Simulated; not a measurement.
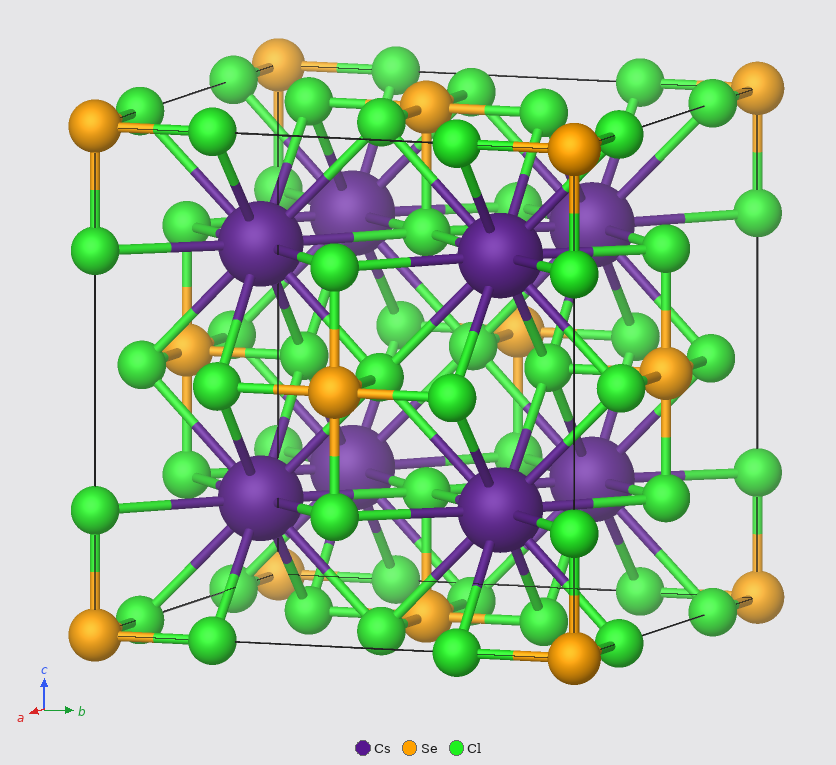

The crystal in a ball-and-stick representation, seen slightly off an axis. The frame is the conventional unit cell; atoms at its boundary are shown with their periodic copies. Cell: a = 10.25 Å, b = 10.25 Å, c = 10.25 Å, α = 90.00°, β = 90.00°, γ = 90.00°.

The geometry is that of a generated cell, made by putting these elements into a known structure type (the compound may or may not exist in this form), without relaxation. It was run through an electronic-structure code as a DFT input.

Describe the arrangement of the atoms.

Its composition is Cs2SeCl6. Its lattice is face-centred cubic, its space group Fm-3m (No. 225). In the cell are 8 Cs, 4 Se, 24 Cl, which makes 4 formula units. With all contacts inside bonding distance counted, the coordination numbers are Cs 12, Se 6 and Cl 5.

Setup: DFT, PAW plane waves, PBE, spin-orbit; a cutoff energy of 420 eV, k-points about 0.21 Å⁻¹ apart, Fermi-Dirac smearing of 0.032 eV, no moments seeded, so the run stays non-magnetic, spinor wavefunctions.

What is the electronic character?

A semiconductor at this level, with a gap of 2.26 eV on the k-mesh.

How charged are the atoms, by the Bader scheme?

Cs +0.87 e; Se +1.13 e; Cl -0.48 e.

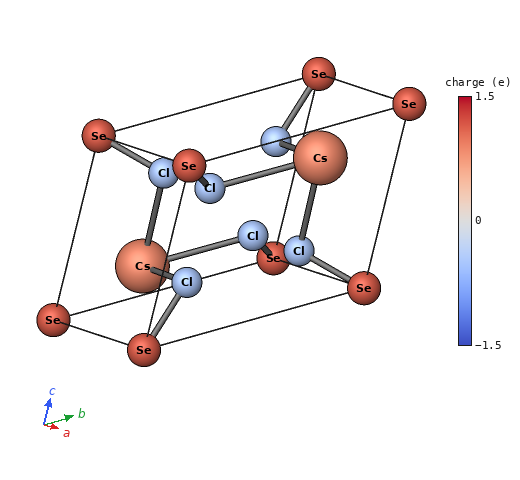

The atoms coloured by those charges. The run's cell of 9 atoms is drawn, so axes and origin can differ from the first picture.

Is the structure relaxed at this level of theory?

No. The largest force is 0.67 eV/Å, on Cl. The pressure is -0.2 GPa, so the cell would contract.

Timing: the run behind this (9 atoms in its input) took 3.8 min of wall time on 4 threads (processor not recorded). The program was a development build.
